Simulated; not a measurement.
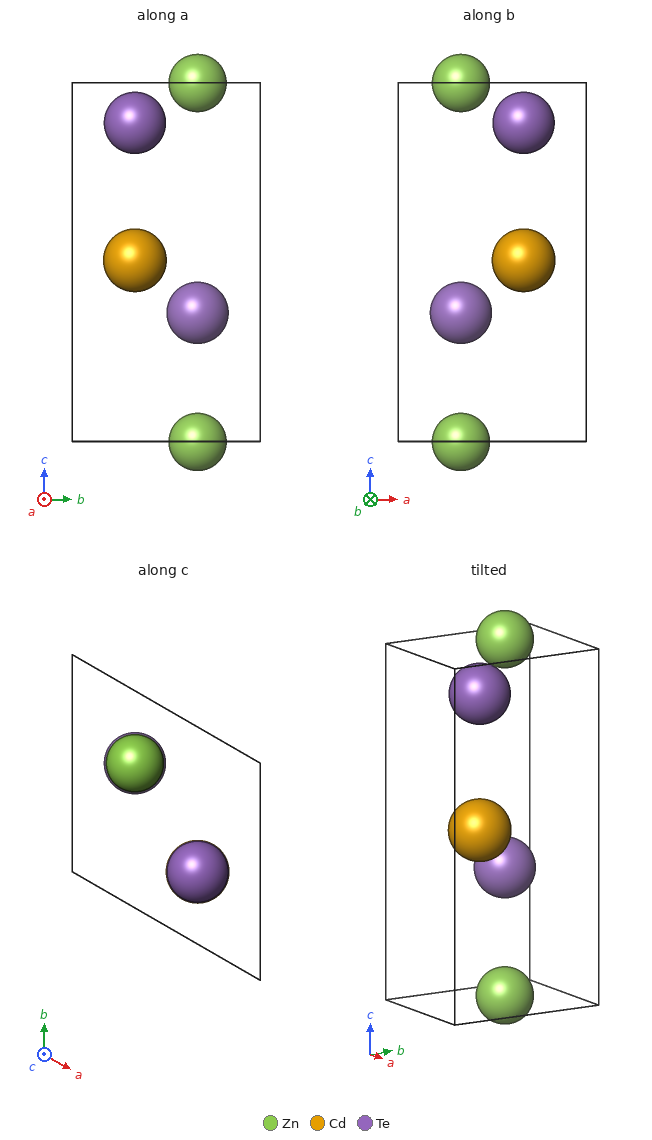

Drawn in the spheres-only manner and seen along the a axis, along the b axis, along the c axis and slightly off an axis. The conventional unit cell is outlined; an atom on or near a face, edge or corner is repeated at each equivalent position.

Lattice parameters: a = 4.5100 Å, b = 4.5100 Å, c = 7.4549 Å, α = 90.000°, β = 90.000°, γ = 120.000°.

Put the structure into a CIF in P1 with every atom of the cell, with free fractional coordinates to two decimals.

Answer.
```cif
data_structure
_symmetry_space_group_name_H-M 'P 1'
_symmetry_Int_Tables_number 1
_cell_length_a 4.5100
_cell_length_b 4.5100
_cell_length_c 7.4549
_cell_angle_alpha 90.000
_cell_angle_beta 90.000
_cell_angle_gamma 120.000
_cell_volume 131.32
loop_
_atom_site_label
_atom_site_type_symbol
_atom_site_fract_x
_atom_site_fract_y
_atom_site_fract_z
_atom_site_occupancy
Zn1 Zn 0.3333 0.6667 0.00 1
Cd1 Cd 0.6667 0.3333 0.50 1
Te1 Te 0.3333 0.6667 0.36 1
Te2 Te 0.6667 0.3333 0.89 1
```

It derives from a structure type filled with these elements by a generator (whether the compound takes this form wasn't checked). It was relaxed with DFT, PBE, plane waves, PAW.

Run time: the PBE relaxation behind this (4 atoms in its input) needed 32 s of wall time on 2 threads of Arm Neoverse V1. The command was `dft run input.yaml --threads 2 --pin off --max-ram 2211MiB --backend cpu --events-out ev --progress --plain --runs-dir out`. The host was shared, so the time is rough. The program was a development build.
